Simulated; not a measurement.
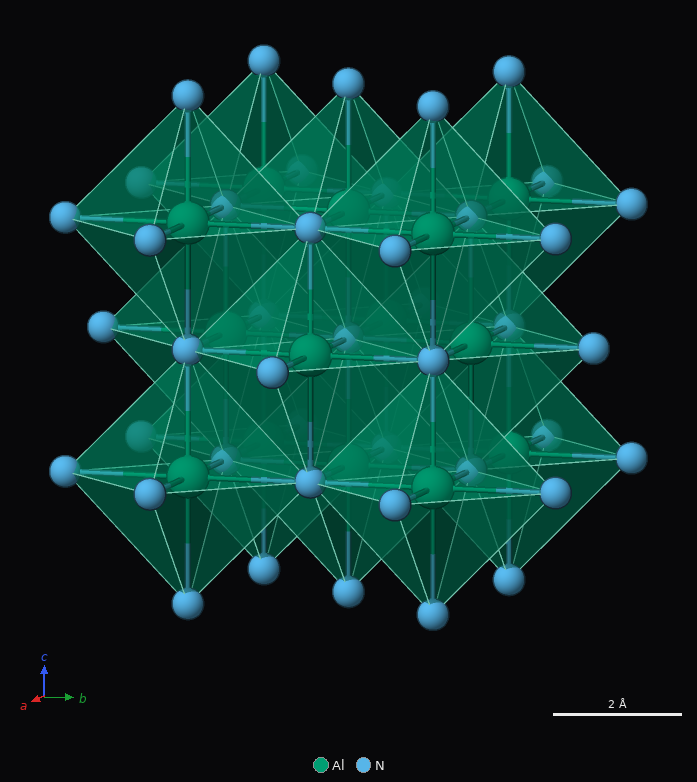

Figure 1. The input geometry (polyhedral view of the cell 4 times as large as that of the calculation, set on its symmetry axes, seen slightly off an axis; polyhedra are completed across the faces of the cell).

# Run report: AlN, GW calculation

The run: GW calculation of AlN (Fm-3m, 2 atoms in the cell). Method and program: G0W0 on r2SCAN, plane waves, PAW, no spin polarisation.

The structure was built on a prototype by a generator. The geometry comes from this level: r2SCAN. It belongs to a series of runs on one base structure; here: starting point.

## What the program printed
```
Engine: dft, aarch64-unknown-linux-gnu
Pseudopotentials: kind: paw
Pseudopotential: Al, paw, valence charge 3, recommended cutoff 500 eV (meta_gga), Al.paw
Pseudopotential: N, paw, valence charge 5, recommended cutoff 500 eV (meta_gga), N.paw
Functional definition: r2SCAN
  parameter k0 = 0.174
  parameter k1 = 0.065
  parameter a1 = 4.9479
  exchange = r2scan_x(k0 = k0, k1 = k1, a1 = a1)
  correlation = r2scan_c
Crystal: 2 atoms, lattice volume = 16.457 Å³
Basis set: ecut = 500 eV, 411 PW (Γ), exchange–correlation on 96×96×96 points (64 copies of the dense FFT grid, shifted against one another)
Bands: 8, of which v1, the nominal top of the filled ones, is band 4 counted from 1 (3 counted from 0)
Symmetry: 48 space group operations
Space group: Fm-3m (ITA 225), of the structure as read, at distance tolerance 2.5e-5 Å
k-points: 16 of 216
Non-local potential: Al, projectors of the file, l = 0: 2, l = 1: 2, l = 2: 1
Non-local potential: N, projectors of the file, l = 0: 2, l = 1: 2, l = 2: 1
PAW form: soft (Blöchl's): semilocal exchange-correlation on the pseudo side does not see the compensation charge
PAW frozen core: Al, regenerated for the run's functional (the file was generated under x = pbe(κ = 0.804, μ = 0.2195149727645171), c = pbe(β = 0.06672455060314922))
PAW frozen core: N, regenerated for the run's functional (the file was generated under x = pbe(κ = 0.804, μ = 0.2195149727645171), c = pbe(β = 0.06672455060314922))
PAW one-centre angular grid: Al, 302 points (default); XC on 160 Gauss nodes
PAW one-centre angular grid: N, 302 points (default); XC on 160 Gauss nodes
Initial density: superposition of atomic densities (neutral atoms: chi_scale 0, normalization atom), corrected by the library's trained network
Initial wavefunctions: pseudopotential atomic-orbital guess
Functional: x = r2scan, c = r2scan; τ floored in thin density (d = 2e-4 eV/Å³)
SCF iter   1: F=—  HF=-928.010023 eV  |F-HF|=—  |Δ(HF+E_count)|=         —  Δρ=7.70e-3  dr2=9.99e-3  dr2_τ=1.69e-1  ethr=1.77e-3  ⟨swp⟩=4.2  Hψ=775  notcnv=0  defer=25
preconditioner: auto → none  [insulator: Δε(μ)=5.490 eV  Ē_g=18.148 eV  n_scr=0 (ndim 8)  ℏωp=25.9 eV  f_vac=0.000  ε∞_Penn≈3.0]
SCF iter   2: F=—  HF=-928.143815 eV  |F-HF|=—  |Δ(HF+E_count)|=   1.34e-1  Δρ=5.50e-3  dr2=2.97e-3  dr2_τ=1.10e-4  ethr=1.25e-4  ⟨swp⟩=2.8  Hψ=372  notcnv=0  defer=28
SCF iter   3: F=—  HF=-928.144397 eV  |F-HF|=—  |Δ(HF+E_count)|=   5.82e-4  Δρ=8.42e-4  dr2=1.18e-4  dr2_τ=8.78e-6  ethr=3.72e-5  ⟨swp⟩=2.6  Hψ=225  notcnv=0  defer=28
SCF iter   4: F=—  HF=-928.144413 eV  |F-HF|=—  |Δ(HF+E_count)|=   1.60e-5  Δρ=3.30e-4  dr2=1.97e-5  dr2_τ=1.77e-6  ethr=1.48e-6  ⟨swp⟩=2.1  Hψ=227  notcnv=0  defer=28
SCF iter   5: F=—  HF=-928.144412 eV  |F-HF|=—  |Δ(HF+E_count)|=   4.21e-7  Δρ=8.03e-5  dr2=1.14e-6  dr2_τ=2.27e-8  ethr=2.46e-7  ⟨swp⟩=2.3  Hψ=188  notcnv=0  defer=6
SCF iter   6: F=-928.144412 eV  HF=-928.144412 eV  |F-HF|=1.23e-8  |Δ(HF+E_count)|=   5.47e-8  Δρ=1.58e-5  dr2=4.44e-8  dr2_τ=6.04e-10  ethr=1.25e-9  ⟨swp⟩=3.1  Hψ=648  notcnv=0
SCF 1 converged in 6 iterations: F = -928.144412 eV  dr2 = 4.44e-8
  greatest PAW one-centre occupation: 0.792 electrons in one spin orbital (limit 2), on the N atom at site 1 (counted from 0), in its partial waves of l = 0
```

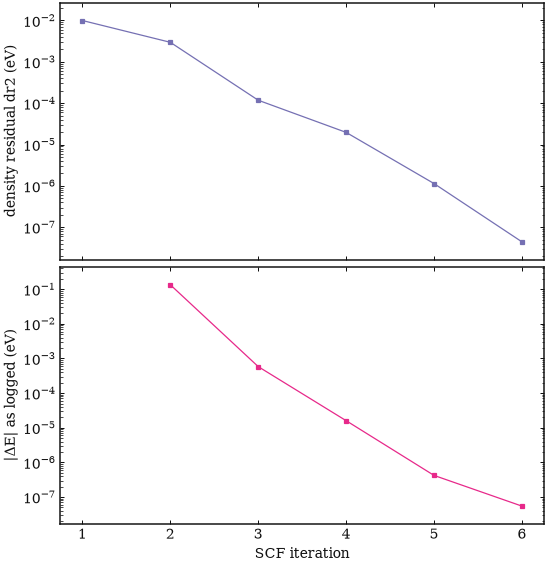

Figure 2. Convergence of the self-consistent field: density residual dr2 and size of the energy change against the SCF iteration. The residual falls at every step.

```
NSCF: frozen V_eff on 16 k-points
G₀W₀ screening: q 1/16
G₀W₀ screening: q 2/16 (q-point 6)
G₀W₀ screening: q 3/16 (q-point 7)
G₀W₀ screening: q 4/16 (q-point 8)
G₀W₀ screening: q 5/16 (q-point 11)
G₀W₀ screening: q 6/16 (q-point 14)
G₀W₀ screening: q 7/16 (q-point 15)
G₀W₀ screening: q 8/16 (q-point 9)
G₀W₀ screening: q 9/16 (q-point 12)
G₀W₀ screening: q 10/16 (q-point 16)
G₀W₀ screening: q 11/16 (q-point 2)
G₀W₀ screening: q 12/16 (q-point 3)
G₀W₀ screening: q 13/16 (q-point 5)
G₀W₀ screening: q 14/16 (q-point 10)
G₀W₀ screening: q 15/16 (q-point 4)
G₀W₀ screening: q 16/16 (q-point 13)
G₀W₀ self-energy: k 1/10
G₀W₀ self-energy: k 2/10
G₀W₀ self-energy: k 3/10
G₀W₀ self-energy: k 4/10
G₀W₀ self-energy: k 5/10
G₀W₀ self-energy: k 6/10
G₀W₀ self-energy: k 7/10
G₀W₀ self-energy: k 8/10
G₀W₀ self-energy: k 9/10
G₀W₀ self-energy: k 10/10
NSCF: frozen V_eff on 1 k-points
NSCF: frozen V_eff on 1 k-points
SCF converged after 6 iterations
Free energy (F): -928.144412 eV
Harris-Foulkes:  -928.144412 eV  (|F-HF|=1.23e-8)
Internal energy: -928.144412 eV  (E = F + TS)
E sigma→0 (E₀):  -928.144412 eV
Fermi energy:    11.100040 eV
--- Per-component energies (eV) ---
  E_band       = 35.470402
  E_kinetic    = 164.374372
  E_local      = -169.634930  (includes V_loc(G=0)·N_el)
  E_nonlocal   = 53.050550
  E_hartree    = 62.857502
  E_xc         = -100.280684
  E_vxc        = -121.241317  (∫ρ·V_xc dr)
  E_paw        = -602.163131  (= ΣΔE_a)
  E_vpaw       = -23.248515  (= ΣTr[D̂ρ^β])
  E_aug_tail   = 0.000018  (compensation charges beyond the density's cutoff)
  E_vtau       = 6.458039  (kinetic-family band-sum trace: ∫τ·v_τ [+ j·A + Jᵃ·Aᵃ] dr)
  E_ewald      = -336.258437
  E_core_change = -0.089673  (= ΣΔE_core)
  E_smearing   = -0.000000  (= −TS)
  E_closure    = -0.000000  (closes the sum)
  Σ components = -928.144412   (vs F -928.144412, Δ=0.00e0)
--- Band table (eV; the first three rows and the last of 16) ---
  k-point 0: bands = ["-7.3295", "11.1000", "11.1000", "11.1000", "17.6292", "24.0313", "24.0313", "24.0313"]
  k-point 1: bands = ["-6.7576", "8.6553", "10.7696", "10.7696", "18.8076", "22.7757", "24.6512", "24.6512"]
  k-point 2: bands = ["-5.2494", "4.7346", "10.1984", "10.1984", "18.4450", "23.7057", "23.7057", "24.4474"]
  k-point 15: bands = ["-2.9973", "4.3211", "6.4556", "7.3814", "18.9843", "20.2261", "24.9321", "25.9450"]
--- G₀W₀: contour deformation, 6 samples at zero and on the imaginary axis and 2 off it, 216 q-points, 61 empty bands' worth ---
  eigenvalues of the whole cell's RPA ε∞ on this k-mesh (on a slab, of 1 + 4πα/V) = 4.4593, 4.4593, 4.4593; static W/v taken at q = 0 is 0.224250
  gw.qp_kpoints: band_edges: 10 of 16 stored k-points solved, in 1 pass; an edge of the gap read off the rows below is read off those points alone
    valence top: of the k-points left out ik 7 came nearest to being solved in a further pass, in band 4 (counted from 1, as in the quasiparticle table): it holds the edge there only if its correction is more favourable than any solved in that band by at least 1.191 eV; those differ by 0.277 eV
    conduction bottom: of the k-points left out ik 11 came nearest to being solved in a further pass, in band 5 (counted from 1, as in the quasiparticle table): it holds the edge there only if its correction is more favourable than any solved in that band by at least 1.692 eV; those differ by 0.654 eV
    ik  band        ε_KS         Σx   Σc(E_QP)       V_xc       Z   E_QP_lin       E_QP  E_QP is
     0     3     11.1000   -22.2710     2.8958   -18.7986  0.8127    10.5216    10.5234  root
     0     4     11.1000   -22.2710     2.8958   -18.7986  0.8127    10.5216    10.5234  root
     0     5     17.6292   -11.8173    -4.5171   -17.1352  0.8284    18.4333    18.4301  root
     0     6     24.0313    -5.1928    -5.0110   -10.5983  0.8387    24.4268    24.4257  root
     1     3     10.7696   -22.0738     2.9527   -18.5089  0.8122    10.1553    10.1574  root
     1     4     10.7696   -22.0738     2.9527   -18.5089  0.8122    10.1553    10.1574  root
     1     5     18.8076   -10.9102    -4.6681   -16.3601  0.8272    19.5929    19.5895  root
     1     6     22.7757    -6.6910    -5.0918   -12.2808  0.8285    23.2752    23.2737  root
     2     3     10.1984   -21.8240     3.0691   -18.0878  0.8108     9.5286     9.5312  root
     2     4     10.1984   -21.8240     3.0691   -18.0878  0.8108     9.5286     9.5312  root
     2     5     18.4450    -8.6739    -4.5274   -13.7611  0.8391    19.0064    19.0048  root
     2     6     23.7057    -6.8595    -5.1199   -12.5810  0.8330    24.3100    24.3074  root
     3     3      9.9463   -21.7385     3.1231   -17.9271  0.8101     9.2551     9.2579  root
     3     4      9.9463   -21.7385     3.1231   -17.9271  0.8101     9.2551     9.2579  root
     3     5     18.0363    -8.5883    -4.4346   -13.5589  0.8412    18.5737    18.5723  root
     3     6     23.0630    -7.1220    -5.0378   -12.7853  0.8361    23.6910    23.6885  root
     4     3     10.1722   -21.8429     3.0483   -18.1109  0.8112     9.4858     9.4886  root
     4     4     10.1722   -21.8429     3.0483   -18.1109  0.8112     9.4858     9.4886  root
     4     5     19.5734   -11.6011    -4.7984   -17.2892  0.8205    20.4676    20.4630  root
     4     6     21.0030    -5.1214    -4.7255   -10.1243  0.8468    21.2807    21.2802  root
     6     3      8.2599   -21.0917     3.3559   -16.8895  0.8055     7.4087     7.4136  root
     6     4      9.4251   -21.6182     3.2065   -17.6685  0.8089     8.6785     8.6820  root
     6     5     19.2447    -8.2777    -4.5925   -13.4301  0.8391    19.8063    19.8046  root
     6     6     21.5743    -8.3745    -4.9828   -14.0183  0.8308    22.2382    22.2353  root
     8     3      8.9072   -21.1114     3.2117   -17.0796  0.8087     8.0827     8.0871  root
     8     4     10.6097   -21.9632     2.9876   -18.3552  0.8117     9.9871     9.9892  root
     8     5     20.2674   -10.4263    -4.9654   -16.2096  0.8216    21.0895    21.0853  root
     8     6     21.8846    -6.8727    -4.9224   -12.2914  0.8316    22.3825    22.3809  root
     9     3      8.7658   -21.5802     3.3322   -17.4359  0.8069     7.9493     7.9537  root
     9     4      8.7658   -21.5802     3.3322   -17.4359  0.8069     7.9493     7.9537  root
     9     5     18.1067    -5.4666    -4.3519   -10.0544  0.8539    18.3428    18.3425  root
     9     6     18.2944    -9.1739    -4.5154   -14.2915  0.8430    18.8985    18.8966  root
    10     3      7.0197   -20.8229     3.5796   -16.2855  0.8005     6.0546     6.0619  root
    10     4      8.5642   -21.5489     3.3742   -17.3514  0.8061     7.7363     7.7409  root
    10     5     17.6196    -7.9720    -4.3687   -12.7959  0.8487    18.0758    18.0748  root
    10     6     19.5724    -7.7024    -4.5698   -12.7919  0.8397    20.0935    20.0921  root
    12     3      8.1963   -21.5510     3.4503   -17.2473  0.8047     7.3378     7.3429  root
    12     4      8.1963   -21.5510     3.4503   -17.2473  0.8047     7.3378     7.3429  root
    12     5     16.6185    -9.2611    -4.2510   -14.0369  0.8484    17.1446    17.1434  root
    12     6     17.1037    -5.6163    -4.2170   -10.0547  0.8557    17.3252    17.3250  root
```

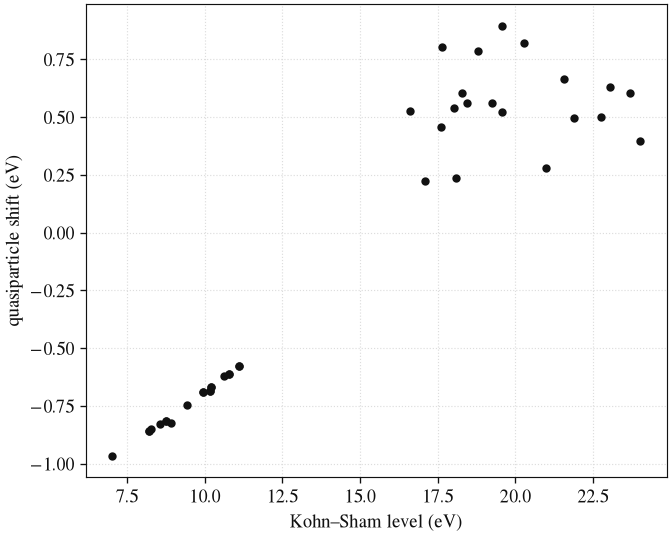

Figure 3. Quasiparticle corrections (linearised) against the Kohn–Sham levels, for the bands and k-points computed. On this mesh the gap goes from 5.52 to 6.62 eV.

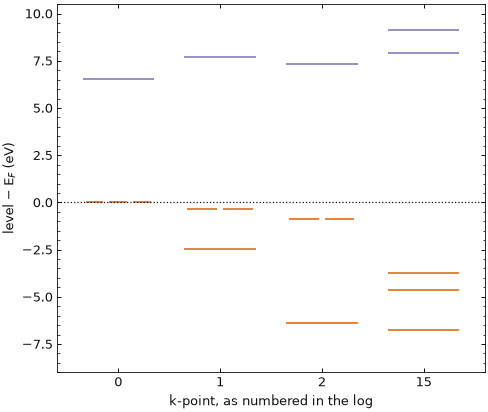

Figure 4. Kohn–Sham levels near the Fermi level (dotted) at the few k-points that the log prints; levels within 0.02 eV of each other stand side by side. Among these points the highest filled and lowest empty levels are 6.53 eV apart; the gap on the full mesh, 5.52 eV, has an edge at a point that isn't printed.

The run was set up as follows.

## Input file
```yaml
crystal:
  lattice:
    - [0.0, 2.0188684697, 2.0188684697]
    - [2.0188684697, 0.0, 2.0188684697]
    - [2.0188684697, 2.0188684697, 0.0]
  atoms:
    - { symbol: Al, position: [0.0, 0.0, 0.0] }
    - { symbol: "N", position: [0.5, 0.5, 0.5] }
kpoints:
  mp_grid: { grid: [6, 6, 6] }
hamiltonian:
  xc: r2scan
scf:
  occupations: { method: fixed }
gw:
  n_empty_bands: 61
  ecut_chi: 140
  qp_bands: [v2, c2]
  qp_kpoints: band_edges
  screening: { model: contour_deformation }
```

Command:
```bash
dft run input.yaml --threads 2 --pin off --max-ram 3686MiB --backend cpu --events-out ev --progress --plain --runs-dir out
```

## Summary

| quantity | value |
| --- | --- |
| outcome | converged |
| space group (tolerance 0.01 Å) | Fm-3m (225) |
| electrons treated | 8 |
| free energy | −928.1444 eV |
| Fermi energy | 11.100 eV |
| gap on the k-point mesh | 5.52 eV |
| quasiparticle gap on the mesh | 6.62 eV |
| hardware | 2 threads of Arm Neoverse V1, 24 GiB of memory available, shared host |
| wall time | 7.1 s (CPU time 13 s) |
| peak memory | 0.31 GiB |

## Notes

The GW levels are not extrapolated in basis or mesh.
